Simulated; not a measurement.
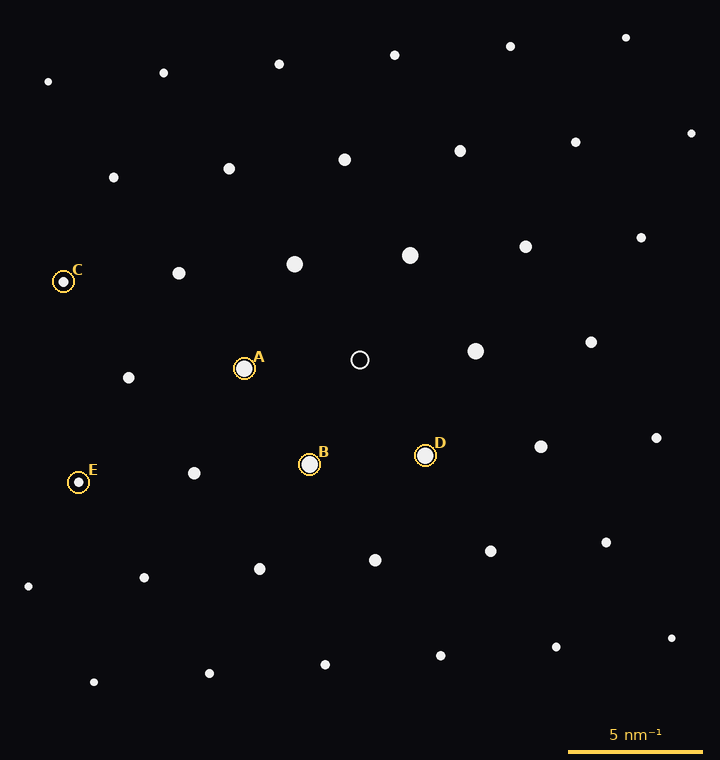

Simulated selected-area electron diffraction pattern (200 kV, kinematic approximation, thin crystal, B = 0.5 Å² for all atoms). The zone axis points towards the electron source and the pattern is seen from the source side.

Ir, space group P6/mmm (No. 191), a = 2.66 Å, c = 2.60 Å (hexagonal axes). Structure: the end point of a relaxation with DFT PBE, scalar-relativistic, plane waves, PAW; the starting structure was generated, so it need not be a known form of this composition.

```csv
atom,site,symmetry,x,y,z
Ir,1a,6/mmm,0.0000,0.0000,0.0000
```

Spot A is indexed -1 0 0 and spot B 0 -1 0.

### Index the other marked spots.

C = 3A − B = -3 1 0 (d = 0.870 Å). D = −A + B = 1 -1 0 (d = 2.301 Å). E = 2A + B = -2 -1 0 (d = 0.870 Å).

### Find the zone axis.

The cross product of A and B is parallel to [001]; every spot obeys hu + kv + lw = 0.

### What are the spacings of A and B and the angle between them?

d(A) = 2.301 Å, d(B) = 2.301 Å, and the angle is 60.0°.

The PBE cell relaxation behind this needed 1.7 min of wall time on one thread (processor not recorded). The program was a development build.
